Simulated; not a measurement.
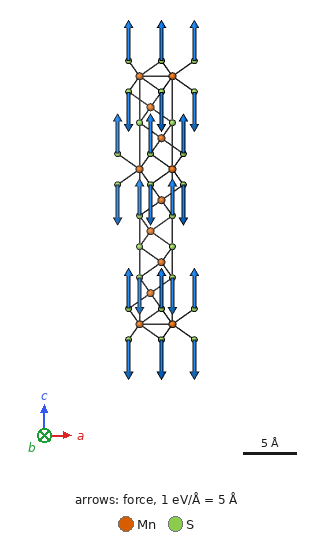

Starting geometry of crystalline MnS (a generated structure, set up in P-3m1) with the computed forces as blue arrows. A ball-and-stick model of the cell of the calculation, seen along the b axis.

Case: stacking ABCBCACB.

Computed with DFT PBE, scalar-relativistic, plane waves, PAW.

The input:
```yaml
crystal:
  lattice:
    - [3.60399524, 0.0, 0.0]
    - [-1.80199762, 3.121151433, 0.0]
    - [0.0, 0.0, 23.5337911744]
  atoms:
    - { symbol: Mn, position: [0.0, 0.0, 0.0], spin: 4.42 }
    - { symbol: S, position: [0.6666666667, 0.3333333333, 0.0625], spin: 0.14 }
    - { symbol: Mn, position: [0.3333333333, 0.6666666667, 0.125], spin: 4.42 }
    - { symbol: S, position: [0.0, 0.0, 0.1875], spin: 0.14 }
    - { symbol: Mn, position: [0.6666666667, 0.3333333333, 0.25], spin: 4.42 }
    - { symbol: S, position: [0.0, 0.0, 0.3125], spin: 0.14 }
    - { symbol: Mn, position: [0.3333333333, 0.6666666667, 0.375], spin: 4.42 }
    - { symbol: S, position: [0.0, 0.0, 0.4375], spin: 0.14 }
    - { symbol: Mn, position: [0.6666666667, 0.3333333333, 0.5], spin: 4.42 }
    - { symbol: S, position: [0.3333333333, 0.6666666667, 0.5625], spin: 0.14 }
    - { symbol: Mn, position: [0.0, 0.0, 0.625], spin: 4.42 }
    - { symbol: S, position: [0.3333333333, 0.6666666667, 0.6875], spin: 0.14 }
    - { symbol: Mn, position: [0.6666666667, 0.3333333333, 0.75], spin: 4.42 }
    - { symbol: S, position: [0.0, 0.0, 0.8125], spin: 0.14 }
    - { symbol: Mn, position: [0.3333333333, 0.6666666667, 0.875], spin: 4.42 }
    - { symbol: S, position: [0.6666666667, 0.3333333333, 0.9375], spin: 0.14 }
basis:
  ecutwfc: 420
kpoints:
  mp_grid: { grid: [12, 12, 2] }
hamiltonian:
  xc: pbe
scf:
  occupations: { method: gaussian, width: 0.1 }
  lower_state_search: "off"
output:
  forces: true
  stress: true
  eigenvalues: true
  populations: true
magnetization:
  spin_polarized: true
relax:
  adjacent_minimum: "off"
  f_tol: 0.01
  max_steps: 45
  cell: { stress_tol: 0.05 }
```

Command:
```bash
dft run input.yaml --threads 2 --pin off --max-ram 4096MiB --backend cpu --events-out ev --progress --plain --runs-dir out
```

### Is this structure relaxed? If not, where do the atoms go?

It isn't relaxed: the largest force vector, on S atoms, is 0.78 eV/Å. The final displacements follow the starting forces only in part (cosine between the two patterns 0.73). Over 4 accepted moves (5 points after the start) the energy falls by 0.429 eV per cell of the calculation. The largest force component goes from 0.78 to 0.0041 eV/Å. The pressure goes from 0.82 to 0.00 GPa. At 1 point the geometry stayed and the basis and grid were re-selected for the new cell (energy shift of 0.7 meV per cell of the calculation at most each time). The largest moves relative to the cell, 0.12 Å, are those of S4 and S8. S4 goes along −c. By element the largest moves are S 0.12 Å, Mn 0.05 Å. The drawn cell changes as follows: a = b 3.604 → 3.538 Å (−1.8 %), c 23.534 → 24.598 Å (+4.5 %); the volume changes by +0.7 %. Near-neighbour distances that change, for instance: Mn7–S8 2.548 → 2.608 Å, Mn11–S12 2.548 → 2.593 Å, Mn15–S16 2.548 → 2.512 Å, Mn3–S4 2.548 → 2.519 Å. Bond angles that change, for instance: S4–Mn5–S6 70.5° → 76.0°, Mn5–S4–Mn5 90.0° → 85.4°, S4–Mn5–S4 90.0° → 85.4°. The space group stays P-3m1 (No. 164). The run took 6.4 min on 2 threads of Intel(R) Xeon(R) 6975P-C (Granite Rapids), on a shared host, peak memory 1.9 GiB.
